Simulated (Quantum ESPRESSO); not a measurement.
Single-point calculation of TaO$_{2}$ (part 2 of 2)

TaO$_{2}$ (3 atoms in the cell); Kohn-Sham DFT of a periodic cell, LDA, DFT+U, GBRV 1.5 LDA, spin-polarised (Quantum ESPRESSO 7.5); cutoff 612.26 eV, 3×3×3 k-mesh, Gaussian smearing of 0.05 eV, collinear spins. The structure was built on a prototype by a generator; it need not be a known phase.

Geometry of the input (Å; fractional positions):
```
1.5280  0.8822  4.6198
-1.5280  0.8822  4.6198
0.0000  -1.7644  4.6198
Ta 0.0000  0.0000  0.0000
O  0.2520  0.2520  0.2520
O  0.7480  0.7480  0.7480
```

### Output, continued
```
     total magnetization       =     1.00 Bohr mag/cell
     absolute magnetization    =     1.04 Bohr mag/cell

     iteration # 14     ecut=    45.00 Ry     beta= 0.30
     Davidson diagonalization with overlap
     ethr =  9.18E-05,  avg # of iterations =  1.0

     negative rho (up, down):  4.911E-02 4.915E-02

     total energy              =    -206.20429372 Ry
     estimated scf accuracy    <       0.04816238 Ry

     total magnetization       =     1.00 Bohr mag/cell
     absolute magnetization    =     1.04 Bohr mag/cell

     iteration # 15     ecut=    45.00 Ry     beta= 0.30
     Davidson diagonalization with overlap
     ethr =  9.18E-05,  avg # of iterations =  2.0

     negative rho (up, down):  4.913E-02 4.921E-02

     total energy              =    -206.21215626 Ry
     estimated scf accuracy    <       0.00054919 Ry

     total magnetization       =     1.00 Bohr mag/cell
     absolute magnetization    =     1.06 Bohr mag/cell

     iteration # 16     ecut=    45.00 Ry     beta= 0.30
     Davidson diagonalization with overlap
     ethr =  2.20E-06,  avg # of iterations =  2.0

     negative rho (up, down):  4.886E-02 4.878E-02

     total energy              =    -206.21209556 Ry
     estimated scf accuracy    <       0.00007968 Ry

     total magnetization       =     1.00 Bohr mag/cell
     absolute magnetization    =     1.06 Bohr mag/cell

     iteration # 17     ecut=    45.00 Ry     beta= 0.30
     Davidson diagonalization with overlap
     ethr =  3.19E-07,  avg # of iterations =  2.0

     negative rho (up, down):  4.903E-02 4.915E-02

     total energy              =    -206.21184374 Ry
     estimated scf accuracy    <       0.00027733 Ry

     total magnetization       =     1.00 Bohr mag/cell
     absolute magnetization    =     1.06 Bohr mag/cell

     iteration # 18     ecut=    45.00 Ry     beta= 0.30
     Davidson diagonalization with overlap
     ethr =  3.19E-07,  avg # of iterations =  2.0

     negative rho (up, down):  4.891E-02 4.899E-02

     total energy              =    -206.21215944 Ry
     estimated scf accuracy    <       0.00022356 Ry

     total magnetization       =     1.00 Bohr mag/cell
     absolute magnetization    =     1.06 Bohr mag/cell

     iteration # 19     ecut=    45.00 Ry     beta= 0.30
     Davidson diagonalization with overlap
     ethr =  3.19E-07,  avg # of iterations =  1.0

     negative rho (up, down):  4.886E-02 4.892E-02

     total energy              =    -206.21220652 Ry
     estimated scf accuracy    <       0.00001575 Ry

     total magnetization       =     1.00 Bohr mag/cell
     absolute magnetization    =     1.06 Bohr mag/cell

     iteration # 20     ecut=    45.00 Ry     beta= 0.30
     Davidson diagonalization with overlap
     ethr =  6.30E-08,  avg # of iterations =  1.0

     negative rho (up, down):  4.884E-02 4.891E-02

     total energy              =    -206.21220643 Ry
     estimated scf accuracy    <       0.00000272 Ry

     total magnetization       =     1.00 Bohr mag/cell
     absolute magnetization    =     1.06 Bohr mag/cell

     iteration # 21     ecut=    45.00 Ry     beta= 0.30
     Davidson diagonalization with overlap
     ethr =  1.09E-08,  avg # of iterations =  2.0

     negative rho (up, down):  4.884E-02 4.892E-02

     Magnetic moment per site  (integrated on atomic sphere of radius R)
     atom   1 (R=0.175)  charge=  8.3413  magn=  0.4601
     atom   2 (R=0.175)  charge=  5.7545  magn=  0.0195
     atom   3 (R=0.175)  charge=  5.7545  magn=  0.0195

     End of self-consistent calculation

     =================== HUBBARD OCCUPATIONS ===================
     ------------------------ ATOM    1 ------------------------
     Tr[ns(  1)] (up, down, total) =   1.94829  1.01493  2.96322
     Atomic magnetic moment for atom   1 =   0.93336
     SPIN  1
     eigenvalues:
       0.199  0.199  0.308  0.308  0.935
     eigenvectors (columns):
       0.000 -0.000 -0.000  0.000  1.000
       0.059  0.699 -0.710 -0.065  0.000
       0.699 -0.059  0.065 -0.710 -0.000
       0.710 -0.060 -0.064  0.698 -0.000
       0.060  0.710  0.698  0.064  0.000
     occupation matrix ns (before diag.):
       0.935  0.000 -0.000 -0.000  0.000
       0.000  0.254  0.000 -0.000 -0.054
      -0.000  0.000  0.254 -0.054 -0.000
      -0.000 -0.000 -0.054  0.252 -0.000
       0.000 -0.054 -0.000 -0.000  0.252
     SPIN  2
     eigenvalues:
       0.123  0.149  0.149  0.297  0.297
     eigenvectors (columns):
      -1.000 -0.000  0.000  0.000  0.000
      -0.000  0.744  0.035  0.665 -0.057
       0.000 -0.035  0.744 -0.057 -0.665
       0.000 -0.032  0.666  0.064  0.742
      -0.000  0.666  0.032 -0.742  0.064
     occupation matrix ns (before diag.):
       0.123 -0.000  0.000  0.000 -0.000
      -0.000  0.215  0.000 -0.000 -0.073
       0.000  0.000  0.215 -0.073 -0.000
       0.000 -0.000 -0.073  0.231 -0.000
      -0.000 -0.073 -0.000 -0.000  0.231

     Number of occupied Hubbard levels =    2.9632

 ------ SPIN UP ------------

          k = 0.0000 0.0000 0.0000 (  1273 PWs)   bands (ev):

   -58.4749 -24.8386 -24.8386 -24.7221  -8.5515  -6.3425   2.2996   5.5077
     5.5077   8.5708   8.5708   8.9501  12.2501  13.6178  13.6178  14.4115
    17.8623  17.8623  18.5728  24.4229  27.2655  28.1374

          k = 0.0000-0.6228 0.1189 (  1278 PWs)   bands (ev):

   -58.4106 -25.4517 -24.9638 -24.5875  -7.4000  -6.6609   4.3819   5.3485
     6.0820   6.0859   7.9496   8.2142  11.1811  13.8912  15.3532  16.6982
    18.4054  19.0999  22.7060  23.0608  24.6917  27.7512

          k =-0.5394 0.3114 0.1189 (  1278 PWs)   bands (ev):

   -58.4106 -25.4516 -24.9639 -24.5875  -7.4000  -6.6609   4.3822   5.3483
     6.0820   6.0858   7.9496   8.2142  11.1814  13.8909  15.3532  16.6982
    18.4054  19.1000  22.7060  23.0608  24.6917  27.7512

          k =-0.5394-0.3114 0.2379 (  1286 PWs)   bands (ev):

   -58.4111 -25.4514 -24.9640 -24.5887  -7.2710  -6.8073   4.7045   5.1457
     6.0255   6.1725   7.8459   8.4664  10.8536  13.7195  15.3133  17.5146
    18.3294  18.4197  21.8215  23.6808  24.6280  27.3599

          k =-0.5394 0.9343 0.0000 (  1290 PWs)   bands (ev):

   -58.4079 -25.3613 -25.3610 -24.5261  -6.8021  -6.8011   5.2305   5.5105
     5.8694   6.9668   7.2618   7.9661   9.7147  14.5645  14.5957  18.0799
    18.4041  22.5101  22.8568  23.1998  24.0678  24.1398

          k = 0.5394 0.3114 0.1189 (  1278 PWs)   bands (ev):

   -58.4106 -25.4516 -24.9638 -24.5875  -7.4000  -6.6609   4.3821   5.3483
     6.0820   6.0858   7.9496   8.2142  11.1814  13.8909  15.3532  16.6982
    18.4054  19.1000  22.7060  23.0608  24.6917  27.7512

          k = 0.5394-0.3114 0.2379 (  1286 PWs)   bands (ev):

   -58.4111 -25.4514 -24.9640 -24.5887  -7.2710  -6.8073   4.7046   5.1457
     6.0255   6.1725   7.8459   8.4664  10.8537  13.7194  15.3133  17.5146
    18.3294  18.4197  21.8215  23.6808  24.6280  27.3599

          k = 0.5394 0.9343 0.0000 (  1290 PWs)   bands (ev):

   -58.4079 -25.3614 -25.3610 -24.5261  -6.8021  -6.8011   5.2305   5.5105
     5.8694   6.9668   7.2618   7.9661   9.7147  14.5645  14.5957  18.0799
    18.4041  22.5101  22.8568  23.1998  24.0678  24.1398

          k = 0.0000 0.6228 0.2379 (  1286 PWs)   bands (ev):

   -58.4111 -25.4514 -24.9640 -24.5887  -7.2710  -6.8073   4.7044   5.1459
     6.0255   6.1725   7.8459   8.4664  10.8534  13.7198  15.3133  17.5146
    18.3294  18.4198  21.8215  23.6808  24.6280  27.3599

          k = 0.0000-0.0000 0.3568 (  1299 PWs)   bands (ev):

   -58.4842 -24.8390 -24.8389 -24.7262  -8.4207  -6.5929   3.2158   5.5606
     5.5606   7.5960   8.4705   8.4705  11.7841  13.6660  13.6660  15.6730
    17.8292  17.8292  18.3842  22.8390  28.6014  28.6014

          k = 0.0000 1.2457 0.1189 (  1284 PWs)   bands (ev):

   -58.4099 -25.4535 -24.9638 -24.5887  -7.3178  -6.7369   4.4862   5.4611
     6.1295   6.2306   7.7462   8.3924  10.6016  13.6950  15.3581  16.7493
    18.5087  19.1324  21.6504  23.6070  26.0552  27.3489

          k = 1.0788-0.0000-0.0000 (  1290 PWs)   bands (ev):

   -58.4079 -25.3613 -25.3611 -24.5261  -6.8021  -6.8011   5.2305   5.5105
     5.8694   6.9668   7.2618   7.9661   9.7146  14.5646  14.5957  18.0798
    18.4041  22.5101  22.8568  23.1998  24.0678  24.1398

          k = 1.0788-0.6228 0.1189 (  1284 PWs)   bands (ev):

   -58.4099 -25.4535 -24.9638 -24.5887  -7.3178  -6.7369   4.4864   5.4611
     6.1294   6.2305   7.7462   8.3923  10.6019  13.6946  15.3581  16.7494
    18.5087  19.1324  21.6504  23.6070  26.0552  27.3489

          k = 1.0788 0.6228-0.1189 (  1284 PWs)   bands (ev):

   -58.4099 -25.4535 -24.9638 -24.5887  -7.3178  -6.7369   4.4864   5.4611
     6.1294   6.2305   7.7462   8.3923  10.6019  13.6947  15.3581  16.7494
    18.5087  19.1324  21.6504  23.6070  26.0552  27.3489

 ------ SPIN DOWN ----------

          k = 0.0000 0.0000 0.0000 (  1273 PWs)   bands (ev):

   -58.0798 -24.4992 -24.4991 -24.0500  -8.4219  -6.2882   4.9064   5.6688
     5.6688   8.5931   8.5931   9.0772  14.3448  14.3448  14.6354  16.1952
    18.2201  18.2201  18.8676  24.8808  27.9113  28.4260

          k = 0.0000-0.6228 0.1189 (  1278 PWs)   bands (ev):

   -58.0496 -25.0994 -24.6242 -23.9076  -7.3272  -6.5966   5.2327   5.9122
     6.2323   6.9103   8.0210   8.3423  13.7532  16.0104  16.6123  17.1368
    18.8117  19.4325  22.9579  23.5079  24.9662  28.0694

          k =-0.5394 0.3114 0.1189 (  1278 PWs)   bands (ev):

   -58.0496 -25.0993 -24.6243 -23.9076  -7.3272  -6.5966   5.2327   5.9123
     6.2323   6.9103   8.0210   8.3423  13.7531  16.0104  16.6124  17.1369
    18.8116  19.4326  22.9579  23.5079  24.9663  28.0694

          k =-0.5394-0.3114 0.2379 (  1286 PWs)   bands (ev):

   -58.0502 -25.0996 -24.6244 -23.9083  -7.1901  -6.7429   5.0048   5.9211
     6.3190   7.1084   7.9208   8.5828  13.5079  15.9738  16.4444  17.9342
    18.7080  18.8242  22.1033  23.9882  24.9818  27.6411

          k =-0.5394 0.9343 0.0000 (  1290 PWs)   bands (ev):

   -58.0359 -25.0221 -25.0219 -23.8431  -6.7372  -6.7344   5.6723   5.7207
     6.0701   7.1177   7.4408   8.0563  15.0429  15.1106  16.0525  18.4996
    18.8438  22.6232  23.2099  23.5874  24.3571  24.4723

          k = 0.5394 0.3114 0.1189 (  1278 PWs)   bands (ev):

   -58.0496 -25.0993 -24.6243 -23.9076  -7.3272  -6.5966   5.2327   5.9122
     6.2323   6.9103   8.0210   8.3423  13.7531  16.0104  16.6123  17.1369
    18.8117  19.4326  22.9579  23.5079  24.9663  28.0694

          k = 0.5394-0.3114 0.2379 (  1286 PWs)   bands (ev):

   -58.0502 -25.0996 -24.6245 -23.9083  -7.1901  -6.7429   5.0048   5.9211
     6.3190   7.1084   7.9208   8.5828  13.5079  15.9738  16.4444  17.9342
    18.7080  18.8242  22.1033  23.9882  24.9818  27.6411

          k = 0.5394 0.9343 0.0000 (  1290 PWs)   bands (ev):

   -58.0359 -25.0221 -25.0219 -23.8431  -6.7372  -6.7344   5.6723   5.7207
     6.0701   7.1177   7.4408   8.0563  15.0429  15.1106  16.0525  18.4996
    18.8438  22.6232  23.2099  23.5874  24.3570  24.4723

          k = 0.0000 0.6228 0.2379 (  1286 PWs)   bands (ev):

   -58.0502 -25.0997 -24.6244 -23.9083  -7.1901  -6.7429   5.0049   5.9211
     6.3190   7.1084   7.9208   8.5827  13.5079  15.9738  16.4443  17.9342
    18.7079  18.8242  22.1033  23.9882  24.9818  27.6412

          k = 0.0000-0.0000 0.3568 (  1299 PWs)   bands (ev):

   -58.0722 -24.4996 -24.4995 -24.0539  -8.2167  -6.5281   5.5548   5.7228
     5.7228   7.8279   8.4946   8.4946  14.3974  14.3974  15.7905  16.1142
    18.1795  18.1795  18.6468  23.0968  28.9100  28.9100

          k = 0.0000 1.2457 0.1189 (  1284 PWs)   bands (ev):

   -58.0487 -25.0981 -24.6242 -23.9088  -7.2358  -6.6664   4.8155   5.6381
     6.3820   7.7489   7.8179   8.4863  13.3466  16.0241  16.4020  17.1507
    18.9076  19.5104  21.9217  23.9044  26.3869  27.6028

          k = 1.0788-0.0000-0.0000 (  1290 PWs)   bands (ev):

   -58.0359 -25.0220 -25.0220 -23.8431  -6.7372  -6.7344   5.6723   5.7207
     6.0701   7.1177   7.4408   8.0563  15.0430  15.1106  16.0525  18.4996
    18.8439  22.6232  23.2099  23.5874  24.3571  24.4722

          k = 1.0788-0.6228 0.1189 (  1284 PWs)   bands (ev):

   -58.0487 -25.0980 -24.6243 -23.9088  -7.2358  -6.6664   4.8155   5.6381
     6.3820   7.7489   7.8179   8.4863  13.3466  16.0241  16.4021  17.1507
    18.9076  19.5104  21.9218  23.9044  26.3869  27.6027

          k = 1.0788 0.6228-0.1189 (  1284 PWs)   bands (ev):

   -58.0487 -25.0980 -24.6242 -23.9088  -7.2358  -6.6664   4.8155   5.6381
     6.3820   7.7489   7.8179   8.4863  13.3466  16.0241  16.4021  17.1507
    18.9076  19.5104  21.9218  23.9044  26.3869  27.6027

     the Fermi energy is    12.8361 ev

!    total energy              =    -206.21220693 Ry
     estimated scf accuracy    <       0.00000008 Ry
     smearing contrib. (-TS)   =      -0.00000000 Ry
     internal energy E=F+TS    =    -206.21220693 Ry

     The total energy is F=E-TS. E is the sum of the following terms:
     one-electron contribution =     -61.53306901 Ry
     hartree contribution      =      42.80214925 Ry
     xc contribution           =     -56.40160113 Ry
     ewald contribution        =    -131.48745358 Ry
     Hubbard energy            =       0.40776754 Ry

     total magnetization       =     1.00 Bohr mag/cell
     absolute magnetization    =     1.06 Bohr mag/cell

     convergence has been achieved in  21 iterations

     negative rho (up, down):  4.884E-02 4.892E-02

     Forces acting on atoms (cartesian axes, Ry/au):

     atom    1 type  1   force =     0.00000012   -0.00000013   -0.00000000
     atom    2 type  2   force =     0.00000095   -0.00000627    0.07538382
     atom    3 type  2   force =    -0.00000107    0.00000639   -0.07538382

     Total force =     0.106609     Total SCF correction =     0.000643

=------------------------------------------------------------------------------=
   JOB DONE.
=------------------------------------------------------------------------------=
```

### File occup.txt
```
 1.0000  0.0000  0.0000  0.0000  0.0000
 0.0000  0.0000  0.0000  0.0000  0.0000
 0.0000  0.0000  0.0000  0.0000  0.0000
 0.0000  0.0000  0.0000  0.0000  0.0000
 0.0000  0.0000  0.0000  0.0000  0.0000
 0.0000  0.0000  0.0000  0.0000  0.0000
 0.0000  0.0000  0.0000  0.0000  0.0000
 0.0000  0.0000  0.0000  0.0000  0.0000
 0.0000  0.0000  0.0000  0.0000  0.0000
 0.0000  0.0000  0.0000  0.0000  0.0000
 0.0000  0.0000  0.0000  0.0000  0.0000
 0.0000  0.0000  0.0000  0.0000  0.0000
 0.0000  0.0000  0.0000  0.0000  0.0000
 0.0000  0.0000  0.0000  0.0000  0.0000
 0.0000  0.0000  0.0000  0.0000  0.0000
 0.0000  0.0000  0.0000  0.0000  0.0000
 0.0000  0.0000  0.0000  0.0000  0.0000
 0.0000  0.0000  0.0000  0.0000  0.0000
 0.0000  0.0000  0.0000  0.0000  0.0000
 0.0000  0.0000  0.0000  0.0000  0.0000
 0.0000  0.0000  0.0000  0.0000  0.0000
 0.0000  0.0000  0.0000  0.0000  0.0000
 0.0000  0.0000  0.0000  0.0000  0.0000
 0.0000  0.0000  0.0000  0.0000  0.0000
 0.0000  0.0000  0.0000  0.0000  0.0000
 0.0000  0.0000  0.0000  0.0000  0.0000
 0.0000  0.0000  0.0000  0.0000  0.0000
 0.0000  0.0000  0.0000  0.0000  0.0000
 0.0000  0.0000  0.0000  0.0000  0.0000
 0.0000  0.0000  0.0000  0.0000  0.0000
```

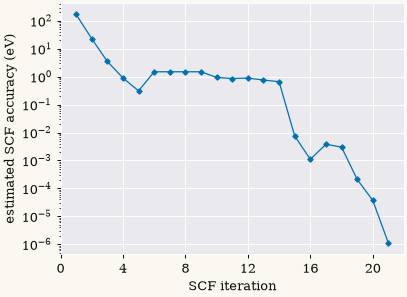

Figure 1. Convergence of the self-consistent field: estimated SCF accuracy against the iteration. The field takes 21 iterations in all.

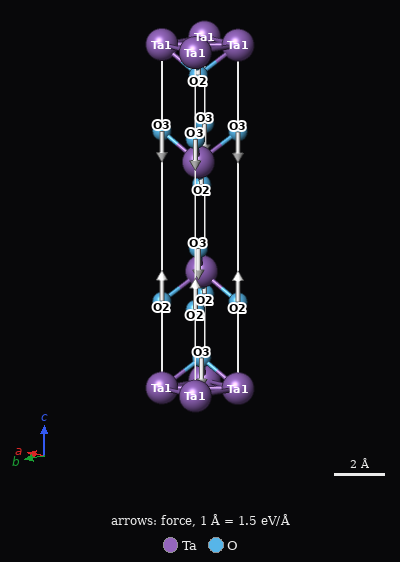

Figure 2. Forces on the atoms as white arrows (ball-and-stick view of the cell 3 times as large as that of the calculation, set on its symmetry axes, seen at an oblique angle; atoms are numbered from 1 in the order of the input). The largest act on O2, O3 (1.94 eV/Å). 

Run time: the LDA+U single point behind this (3 atoms in its input) needed 58 s on one thread of Arm Neoverse V2. The host was shared, so the time is rough.
